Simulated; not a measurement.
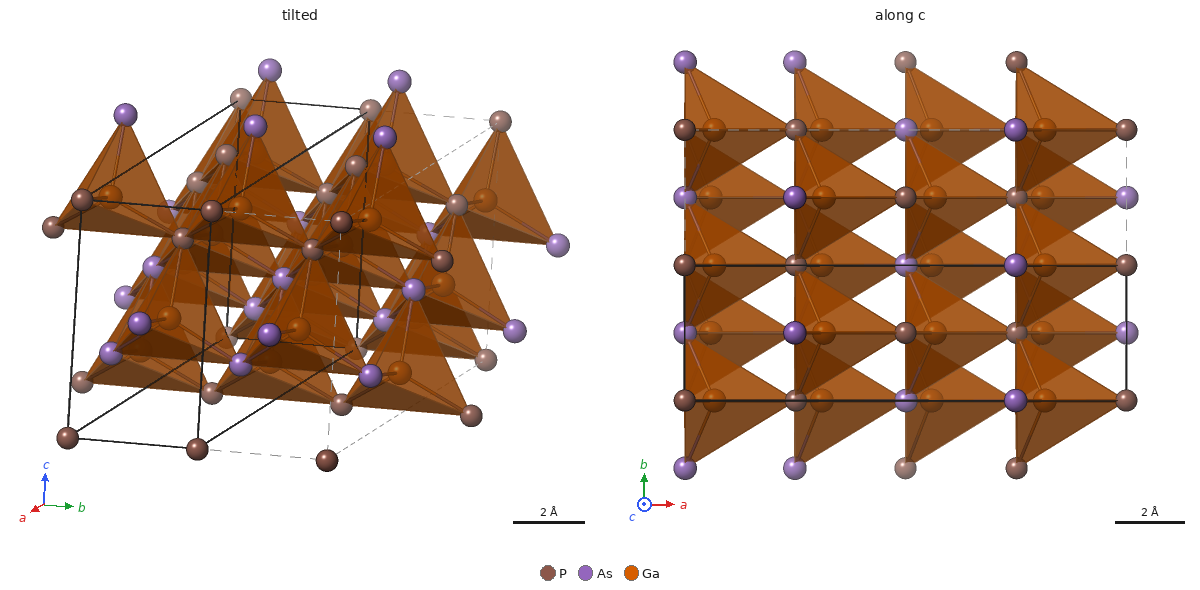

A polyhedral picture of a crystal structure, seen slightly off an axis and along the c axis. The solid box is one conventional unit cell, and 1×2×1 cells are shown. Some neighbours outside the box are added.

Ga2AsP, space group Cm (No. 8), a = 13.03 Å, b = 3.93 Å, c = 6.81 Å, α = 90.00°, β = 100.05°, γ = 90.00°.

Results below were computed with DFT, PBE0, plane waves, PAW; the settings were plane-wave cutoff 420 eV, k-points about 0.47 Å⁻¹ apart, no spin polarisation.

**Is the electronic structure metallic or gapped?**

A semiconductor at this level, with a gap of 2.68 eV, direct.

**State the hydrostatic pressure.**

The computed pressure is 0.4 GPa (compressed: it would expand).

The cell started as a structure type filled with these elements by a generator (whether the compound takes this form wasn't checked). Earlier steps of the study, as a rule a relaxation of our own, may have changed the cell and positions, so they can lie some per cent off the listed ones. The program was used for an electronic-structure calculation on it.

The PBE0 single point behind this (8 atoms in its input) took 3.1 min of wall time on 4 threads of Arm Neoverse V2, with a peak memory of 2.9 GiB. Command: `dft run input.yaml --threads 4 --pin off --max-ram 6451MiB --backend cpu --events-out ev --progress --plain --runs-dir out`. The host was shared, and the program was a development build.
